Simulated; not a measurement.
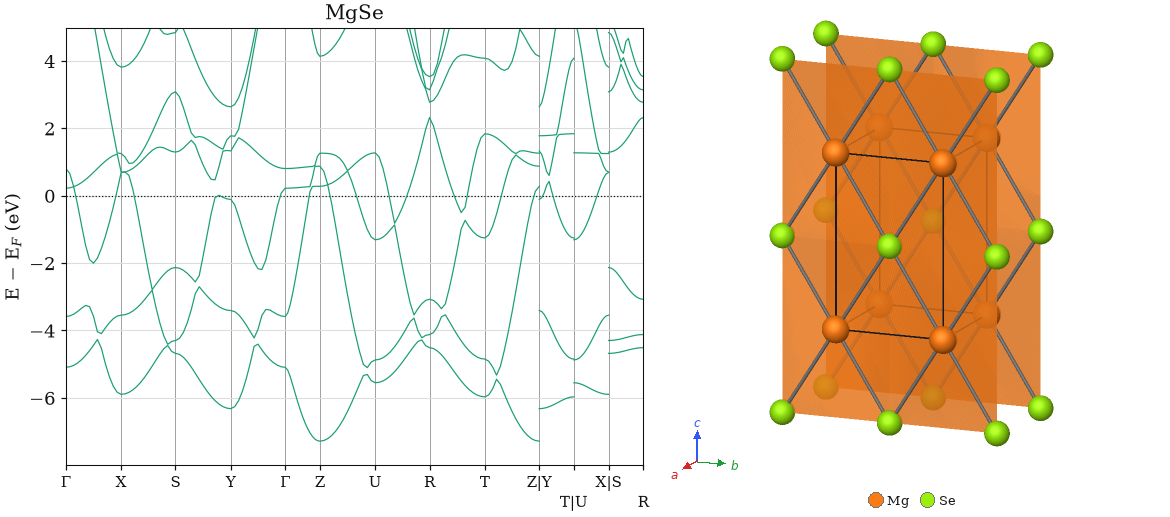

Band structure of MgSe, space group Pmmm, 2 atoms in the cell (a = 3.05 Å, b = 3.11 Å, c = 4.88 Å, α = 90.00°, β = 90.00°, γ = 90.00°), beside the structure. Level of theory: r2SCAN, built-in PAW, no spin polarisation, no spin-orbit coupling, 9×9×6 k mesh, 500 eV cutoff, Fermi-Dirac smearing of 0.05 eV. Energies are counted from the Fermi level.

A metal: bands cross the Fermi level along this path. At Γ the nearest levels lie 3.58 eV below and 0.22 eV above the Fermi level.

Spin-orbit coupling is left out, which matters for Se. The PAW data sets were made with another functional. The usual form of MgSe is rocksalt. Bands are joined in order of energy, so crossings between the computed points show as kinks or gaps. In reduced coordinates of the cell that was run, X is (0.5, 0, 0), S is (0.5, 0.5, 0), Y is (0, 0.5, 0), Z is (0, 0, 0.5), U is (0.5, 0, 0.5), R is (0.5, 0.5, 0.5) and T is (0, 0.5, 0.5).

The r2SCAN band structure behind this (2 atoms in its input) took 12 s on 2 threads of Arm Neoverse V1, with a peak memory of 0.46 GiB. The host was shared, so the time is rough. The program was a development build.
